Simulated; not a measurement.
Run report: Zn₄Mg₂₈O₃₂, geometry relaxation (part 2 of 2)

The same run, continued: Zn₄Mg₂₈O₃₂ (64 atoms in the cell); DFT, PBEsol, PAW, plane waves; cutoff 420 eV, 1×1×1 k-mesh, Fermi–Dirac smearing of 0.01 eV. The structure was built on a prototype by a generator; it need not be a known phase.

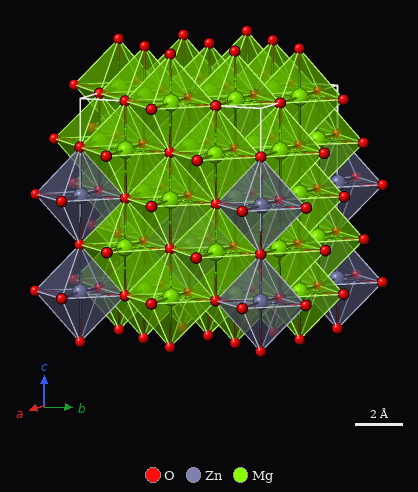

*The input geometry (polyhedral view of the cell of the calculation, seen slightly off an axis; polyhedra are completed across the faces of the cell).*

```
SCF converged after 7 iterations
Free energy (F): -84692.219860 eV
Harris-Foulkes:  -84692.219860 eV  (|F-HF|=1.46e-11)
Internal energy: -84692.219860 eV  (E = F + TS)
E sigma→0 (E₀):  -84692.219860 eV
Fermi energy:    10.779917 eV
--- Per-component energies (eV) ---
  E_band       = -7872.509675
  E_kinetic    = 8363.566286
  E_local      = -51730.607263  (includes V_loc(G=0)·N_el)
  E_nonlocal   = 6708.265726
  E_hartree    = 18300.381488
  E_xc         = -3740.538119
  E_vxc        = -4329.671163  (∫ρ·V_xc dr)
  E_paw        = -19924.015175  (= ΣΔE_a)
  E_vpaw       = -3484.904060  (= ΣTr[D̂ρ^β])
  E_aug_tail   = 0.078335  (compensation charges beyond the density's cutoff)
  E_ewald      = -42675.317914
  E_core_change = 5.966776  (= ΣΔE_core)
  E_smearing   = -0.000000  (= −TS)
  E_closure    = 0.000000  (closes the sum)
  Σ components = -84692.219860   (vs F -84692.219860, Δ=0.00e0)
--- Forces (eV/Å), atoms counted from 1 ---
  atom   1  O     -0.00595643    -0.00421151     0.00352998
  atom   2  O      0.00059559     0.00157103     0.00478480
  atom   3  O      0.00075187     0.01122614     0.00407881
  atom   4  O     -0.01069205    -0.00688925    -0.00728865
  atom   5  O      0.00125584    -0.01191343    -0.00715603
  atom   6  O     -0.00488626     0.00504660    -0.00373277
  atom   7  O      0.00440951    -0.00248439     0.00298341
  atom   8  O      0.00016269    -0.00321803     0.00029429
  atom   9  O      0.01298869     0.01200667     0.00571580
  atom  10  O     -0.01078820     0.01022570     0.00516700
  atom  11  O     -0.00326253    -0.00910665    -0.00537425
  atom  12  O     -0.01033135    -0.00651074    -0.00393836
  atom  13  O      0.00444564     0.01072525    -0.00011590
  atom  14  O      0.00708573     0.00446223    -0.00120967
  atom  15  O     -0.00303085    -0.01270803    -0.00515308
  atom  16  O      0.00796429     0.00181972     0.00517946
  atom  17  O      0.00349869    -0.00359338     0.00327379
  atom  18  O      0.00393215     0.00671282     0.00606038
  atom  19  O      0.00891832     0.00373530     0.00210856
  atom  20  O     -0.00607476    -0.00627291    -0.00130540
  atom  21  O      0.00453832    -0.00453700     0.00280079
  atom  22  O     -0.01251793    -0.00349283    -0.00221583
  atom  23  O     -0.00596756    -0.00579105     0.00498600
  atom  24  O     -0.00088277     0.00784447    -0.00087594
  atom  25  O     -0.01198318     0.00125065    -0.00102781
  atom  26  O     -0.00221296    -0.00440586    -0.00665537
  atom  27  O     -0.00260344     0.00094351     0.01083841
  atom  28  O     -0.00059102    -0.00308208    -0.00832349
  atom  29  O     -0.00382258    -0.00791532    -0.00240294
  atom  30  O      0.00666553     0.00343508    -0.00112226
  atom  31  O     -0.00000054     0.00214400     0.00552970
  atom  32  O      0.00603495    -0.01003599    -0.00406675
  atom  33  Zn    -0.00359550    -0.00217086    -0.00670037
  atom  34  Zn     0.00583854    -0.00416294    -0.00236085
  atom  35  Zn     0.01131987     0.01139684     0.00888839
  atom  36  Zn    -0.00550357    -0.00095002     0.00665974
  atom  37  Mg    -0.00506693     0.00067370    -0.00728535
  atom  38  Mg     0.00853614     0.00967131     0.00420717
  atom  39  Mg     0.00299887     0.00144694     0.00238191
  atom  40  Mg    -0.00976358    -0.01245671     0.00062382
  atom  41  Mg    -0.00063034     0.00221382    -0.00045379
  atom  42  Mg    -0.00162849     0.01223384    -0.00068229
  atom  43  Mg    -0.00100888    -0.00122048    -0.00312406
  atom  44  Mg     0.00393907     0.00453521     0.00612920
  atom  45  Mg    -0.00055532    -0.00694623     0.00010113
  atom  46  Mg    -0.00076346    -0.00501447    -0.00329280
  atom  47  Mg    -0.00032582     0.00706262     0.00679509
  atom  48  Mg    -0.00035311    -0.00246330    -0.00349198
  atom  49  Mg    -0.00079378     0.00168042    -0.00655909
  atom  50  Mg     0.00208496    -0.00229619     0.00157671
  atom  51  Mg     0.00814940     0.00661675    -0.00659672
  atom  52  Mg     0.00689262     0.00140194    -0.00001251
  atom  53  Mg     0.01066308    -0.00525765     0.00178138
  atom  54  Mg    -0.00393429    -0.00122512    -0.00071943
  atom  55  Mg    -0.00696379    -0.00458305     0.00073974
  atom  56  Mg    -0.01043277     0.00128829    -0.00399857
  atom  57  Mg    -0.00274955     0.00228674     0.00060245
  atom  58  Mg     0.00053341     0.00022220    -0.00837796
  atom  59  Mg    -0.00431680    -0.00584885     0.00427075
  atom  60  Mg     0.00063439     0.00483279    -0.00060049
  atom  61  Mg     0.00988570     0.00569686    -0.00141048
  atom  62  Mg     0.00218288     0.00086566     0.00216564
  atom  63  Mg     0.00596162     0.00041075    -0.00648230
  atom  64  Mg     0.00112057     0.00310196     0.00984000
  max |Σ_I F_I| component: 2.35e-5 eV/Å
--- Stress (GPa, compression-positive) ---
        0.001790      -0.183858      -0.184249
       -0.183858       0.062513      -0.184222
       -0.184249      -0.184222      -0.013558
  P = ⅓ Tr σ = 0.0169 GPa (0.169 kbar)
--- Band table (eV) ---
  k-point 0: bands = ["-63.7384", "-63.7380", "-63.7365", "-63.7361", "-63.7312", "-63.7266", "-63.7258", "-63.7246", "-63.7243", "-63.7242", ... 114 levels left out ..., "-7.8287", "-7.7912", "-7.7898", "-7.7783", "-7.7675", "-7.7421", "-7.7105", "-7.6780", "-7.6406", "-7.6234", "-7.5952", "-7.5851", "-7.5654", "-7.5490", "-7.5396", "-7.5191", "-7.5019", "-7.4735", "-7.4652", "-7.4476", "3.0354", "3.1998", "3.2573", "3.3099", "3.4099", "3.5073", "3.5389", "3.5509", "3.5673",
      "3.6020", "3.6262", "3.6641", "3.6814", "3.7023", "3.7572", "3.7746", "3.7819", "3.8089", "3.8380", "3.8913", "3.9024", "3.9267", "4.0026", "4.0616", "4.2265", "4.2343", "4.3609", "4.4015", "4.4530", "4.4951", "4.5033", "4.5383", "4.5560", "4.6595", "4.6657", "4.7389", "4.7469", "4.8239", "4.8363", "4.8815", "4.9585", "4.9990", "5.0516", "5.0739", "5.1120", "5.1581", "5.2336", "5.3079", "5.6198",
      "5.6306", "5.6834", "5.7466", "5.7724", "5.8041", "5.8329", "5.8756", "5.9082", "5.9205", "5.9542", "5.9809", "6.3086", "6.3602", "6.3929", "6.4033", "6.4244", "6.4691", "6.5208", "6.5834", "6.6124", "6.7185", "6.7231", "6.7634", "6.7723", "6.8246", "6.8299", "6.8550", "6.8785", "6.8877", "6.9267", "6.9603", "6.9822", "7.0549", "7.0672", "7.0995", "7.1255", "7.1507", "7.1685", "7.1968", "7.2065",
      "7.2221", "7.2343", "7.2629", "7.2732", "7.2815", "7.3295", "7.3433", "7.3739", "7.4373", "7.4728", "7.5034", "7.5223", "7.5379", "7.6153", "7.6380", "7.6449", "7.6663", "7.6769", "7.8725", "7.9688", "7.9941", "8.0871", "8.1419", "8.1589", "8.2262", "8.3035", "8.4655", "13.0943", "14.2734", "14.5129", "14.9124", "15.2710", "15.5660", "15.6740", "15.8661", "16.2393", "16.3105", "16.3344", "16.4023", "16.5090",
      "16.7725", "16.9219", "17.2007", "17.2988", "17.3615", "17.3670", "17.4571", "17.5915", "17.6383", "17.6494", "17.7577", "17.8323", "17.9139", "17.9745", "18.0305", "18.2926", "18.4011", "18.4528", "18.5001", "18.5302", "18.5978", "18.6524", "18.7340", "18.7972", "18.8709", "18.9160", "19.0592", "19.1962", "19.5361", "19.6401", "19.6642", "19.7429", "19.7523", "19.7569", "19.7840", "19.8088", "19.8479", "19.8942", "19.9287", "19.9641",
      "20.0631", "20.1075", "20.1347", "20.1399", "20.2227", "20.2511", "20.2760", "20.3931", "20.4172", "20.4361", "20.4530"]
--- Relaxed structure (3 steps of the walk, 3 accepted, 1 SCFs on fresh bases) ---
  F+E_penalty+E_count = -84692.21985979 eV   max|allowed force component| = 1.299e-2 eV/Å   (the final SCF, on the basis selected at the relaxed cell)
  cell:  # Å, volume = 601.4400 Å³
    - [8.44106850681441, 1.5398799486923404e-143, 1.1968256052451634e-143]
    - [1.5398799486923404e-143, 8.44106850681441, 1.0947538491491428e-143]
    - [1.1968256052451634e-143, 1.0947538491491428e-143, 8.44106850681441]
  atoms:
    - { symbol: O, position: [0.2527832775282578, 0.0004774801326344057, -4.142472649663245e-5] }
    - { symbol: O, position: [0.25276812871148996, 0.00032494903032057683, 0.49979203265594285] }
    - { symbol: O, position: [0.2501951406998178, 0.5002465955739617, 1.0022324259619981] }
    - { symbol: O, position: [0.2502085296169367, 0.5003004599450037, 0.4973282776379928] }
    - { symbol: O, position: [0.7472789171761165, 0.0003711017557191952, 0.9997039692492239] }
    - { symbol: O, position: [0.7473514498497061, 0.00020086158041301633, 0.4997352726480515] }
    - { symbol: O, position: [0.7497477780284894, 0.5002210172472578, -0.0028182003009603303] }
    - { symbol: O, position: [0.7499382736182777, 0.5003864825523369, 0.5023003453133222] }
    - { symbol: O, position: [-7.239630941820711e-5, 0.253437192743664, 0.9998548159149282] }
    - { symbol: O, position: [1.0001849189688692, 0.2534157949375078, 0.4998304127642793] }
    - { symbol: O, position: [0.9999640728317063, 0.7471322868839716, 0.9997329056553081] }
    - { symbol: O, position: [0.00011785635544946713, 0.7471098834945397, 0.4997213884119206] }
    - { symbol: O, position: [0.49994115235418213, 0.2506849606144282, 0.9997461047372275] }
    - { symbol: O, position: [0.4999626653645296, 0.25080502419419265, 0.4997952085224785] }
    - { symbol: O, position: [0.5000546984942532, 0.7499317965796743, 0.9998581381734123] }
    - { symbol: O, position: [0.499900227007123, 0.7497043816536526, 0.4996874087825383] }
    - { symbol: O, position: [1.0000798177867847, 1.0003889485140611, 0.2497679537941917] }
    - { symbol: O, position: [0.999872998515472, 1.0001830541773817, 0.7497461979793529] }
    - { symbol: O, position: [1.0024197342002197, 0.5003223439576494, 0.24980416556636761] }
    - { symbol: O, position: [-0.0024318536794420463, 0.5002605056730757, 0.7497371053104561] }
    - { symbol: O, position: [0.49989309022463707, 0.00034394732880501196, 0.24980332245722667] }
    - { symbol: O, position: [0.5002296433183844, 0.00035975884449242413, 0.7497489155076116] }
    - { symbol: O, position: [0.4975478564927457, 0.5002747323976963, 0.24962274089838793] }
    - { symbol: O, position: [0.5025301085102823, 0.5002433043797007, 0.7498376032734645] }
    - { symbol: O, position: [0.24966255054889588, 0.24974810840509304, 0.24980765884465297] }
    - { symbol: O, position: [0.24947422362569224, 0.24710908006115614, 0.7497974619902995] }
    - { symbol: O, position: [0.24959164734505496, 0.7508731189814655, 0.2496542693841396] }
    - { symbol: O, position: [0.2496884554587974, 0.7535292004709798, 0.7499955957619837] }
    - { symbol: O, position: [0.7503886449714146, 0.24723959526290964, 0.24976854592481826] }
    - { symbol: O, position: [0.7503850010097265, 0.2496809445931996, 0.749719286262937] }
    - { symbol: O, position: [0.7505414686429774, 0.753477341372, 0.24978230692455952] }
    - { symbol: O, position: [0.7503804913103185, 0.7509612714893235, 0.7498152660262731] }
    - { symbol: Zn, position: [7.740882205586074e-5, 0.0003148354186012964, -0.00012625688026795065] }
    - { symbol: Zn, position: [0.9999066193116372, 0.00032127182149374573, 0.4998524927367046] }
    - { symbol: Zn, position: [0.24967559888564875, 0.5000757295664418, 0.7496102877524615] }
    - { symbol: Zn, position: [0.7501922001729943, 0.5003136920251521, 0.249579776699351] }
    - { symbol: Mg, position: [1.0000724869176116, 0.50029070995248, -0.0001250155173752699] }
    - { symbol: Mg, position: [0.9999067295800457, 0.500199929334435, 0.49968555055448527] }
    - { symbol: Mg, position: [0.49998175800637973, 0.00027108307447874173, 0.9997398990600004] }
    - { symbol: Mg, position: [0.5001518146436471, 0.0004598372328903852, 0.4997863296783636] }
    - { symbol: Mg, position: [0.49997128383169814, 0.5002775951430791, -0.00026900087689269803] }
    - { symbol: Mg, position: [0.5000532604255291, 0.5001141763064534, 0.49975447109592785] }
    - { symbol: Mg, position: [0.24976981982799948, 0.25028048467666625, -0.0002615983564856699] }
    - { symbol: Mg, position: [0.24966762548072355, 0.2501981286362357, 0.4998533304309988] }
    - { symbol: Mg, position: [0.2498260402038719, 0.7503975763826354, 0.999594667436132] }
    - { symbol: Mg, position: [0.24977401121606682, 0.7503696799077754, 0.5000135677805303] }
    - { symbol: Mg, position: [0.7501770566828001, 0.25018964525167264, 0.9998334611766385] }
    - { symbol: Mg, position: [0.7503014063068343, 0.25034873603668745, 0.49967160338361105] }
    - { symbol: Mg, position: [0.7502438634747705, 0.7503544642580815, -2.790069547882834e-5] }
    - { symbol: Mg, position: [0.7502830294573289, 0.7503055563695203, 0.4995842522367015] }
    - { symbol: Mg, position: [0.24962456041794384, 1.0002311113276414, 0.24989130920297598] }
    - { symbol: Mg, position: [0.2496128702177742, 1.000299709883967, 0.7497841318977505] }
    - { symbol: Mg, position: [0.24980062632453043, 0.5004038442811959, 0.2497602763275837] }
    - { symbol: Mg, position: [0.7503562936488486, 1.000352535146312, 0.2497623342510557] }
    - { symbol: Mg, position: [0.7504120333919659, 0.0003014192121054445, 0.7498138500074949] }
    - { symbol: Mg, position: [0.7502297346811562, 0.5003050973310762, 0.7498417198670638] }
    - { symbol: Mg, position: [-8.295948155549898e-5, 0.2501634610866409, 0.24974448832839483] }
    - { symbol: Mg, position: [0.00012377968307051085, 0.2501518315367637, 0.7499041689727433] }
    - { symbol: Mg, position: [-6.731547653739483e-5, 0.7505002998341967, 0.24976142762867118] }
    - { symbol: Mg, position: [0.00011752814451240187, 0.7503166694595219, 0.7498112098161593] }
    - { symbol: Mg, position: [0.5000189615802368, 0.25034985929080533, 0.24973080853522203] }
    - { symbol: Mg, position: [0.49980993259464873, 0.2503745132000371, 0.7497826480077568] }
    - { symbol: Mg, position: [0.5000800806519515, 0.7501983832436651, 0.24985650343158505] }
    - { symbol: Mg, position: [0.4998652917960636, 0.7501206089430248, 0.7496597287222472] }
--- Löwdin populations: 64 sites ---
  site symbol       q [e]
     0      O      7.3484
     1      O      7.3485
     2      O      7.3483
     3      O      7.3481
     4      O      7.3485
     5      O      7.3484
     6      O      7.3483
     7      O      7.3484
     8      O      7.3497
     9      O      7.3497
    10      O      7.3496
    11      O      7.3496
    12      O      7.3742
    13      O      7.3742
    14      O      7.3741
    15      O      7.3740
    16      O      7.3233
    17      O      7.3232
    18      O      7.3482
    19      O      7.3482
    20      O      7.3734
    21      O      7.3733
    22      O      7.3483
    23      O      7.3484
    24      O      7.3741
    25      O      7.3499
    26      O      7.3741
    27      O      7.3499
    28      O      7.3497
    29      O      7.3740
    30      O      7.3498
    31      O      7.3740
    32     Zn     10.6069
    33     Zn     10.6067
    34     Zn     10.6085
    35     Zn     10.6085
    36     Mg      8.4731
    37     Mg      8.4727
    38     Mg      8.4725
    39     Mg      8.4727
    40     Mg      8.4741
    41     Mg      8.4744
    42     Mg      8.4746
    43     Mg      8.4745
    44     Mg      8.4746
    45     Mg      8.4747
    46     Mg      8.4746
    47     Mg      8.4748
    48     Mg      8.4746
    49     Mg      8.4746
    50     Mg      8.4743
    51     Mg      8.4730
    52     Mg      8.4713
    53     Mg      8.4730
    54     Mg      8.4742
    55     Mg      8.4713
    56     Mg      8.4748
    57     Mg      8.4747
    58     Mg      8.4747
    59     Mg      8.4748
    60     Mg      8.4745
    61     Mg      8.4745
    62     Mg      8.4745
    63     Mg      8.4745
  spilling = 0.009490 (of n_electrons = 520.000000)
```

**Results in brief**

- outcome: converged
- space group (tolerance 0.01 Å): P1 (1) → Pmma (51)
- electrons treated: 520
- free energy: −84692.2199 eV
- Fermi energy: 10.780 eV
- pressure: 0.02 GPa
- largest force (length of the vector) at the end: 0.019 eV/Å
- final cell: a = 8.441 Å, b = 8.441 Å, c = 8.441 Å, α = 90.00°, β = 90.00°, γ = 90.00°
- hardware: 7 threads of Arm Neoverse-V2, 28 GiB of memory available, shared host
- wall time: 34 s (CPU time 3.4 min)
- peak memory: 1.5 GiB

**Remarks**

The k-point mesh may be coarse for a cell of this size, so the results may not be converged.
